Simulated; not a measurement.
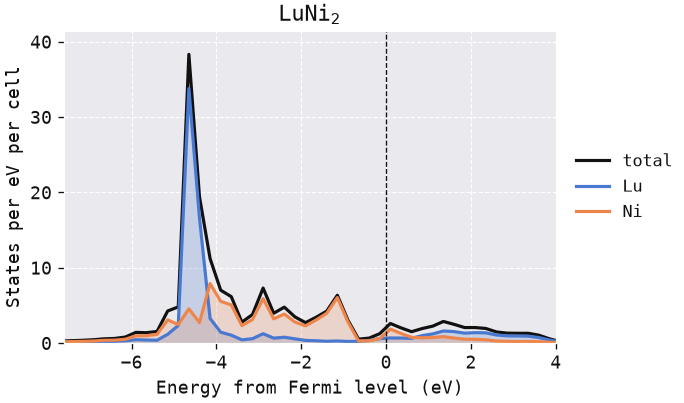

Density of states. Energies are counted from the Fermi level. The partial curves are projected on Löwdin-orthogonalised atomic shells.

System: LuNi₂, space group P6/mmm, 3 atoms in the cell; a = 3.51 Å, b = 3.51 Å, c = 3.79 Å, α = 90.00°, β = 90.00°, γ = 120.00°.

Level of theory: DFT with r2SCAN, PAW plane waves, no spin polarisation, 11×11×9 k mesh, 500 eV cutoff, Fermi-Dirac smearing of 0.1 eV.

### Metal or insulator, and how many states lie at the Fermi level?

It is a metal. The density of states at the Fermi level isn't well fixed here: it changes fast, and within 0.3 eV it runs from 0.88 to 2.6 per eV and cell.

### What carries the states at the Fermi level?

By projected weight, the states within 0.3 eV of the Fermi level are Ni (65 %) and Lu (35 %).

### Where is the tallest peak in the window, and which states make it?

The tallest peak in the window is at −4.7 eV; by projected weight it is Lu (90 %).

The run has no spin polarisation, so a magnetic state may lie lower. The structure was built from a prototype or by substitution, so it need not be a known phase. The cell is at 40 GPa in this functional. Spin-orbit coupling is left out, which matters for Lu.

Time and hardware: the run behind this (3 atoms in its input) took 35 s on one thread (processor not recorded). The program was a development build.
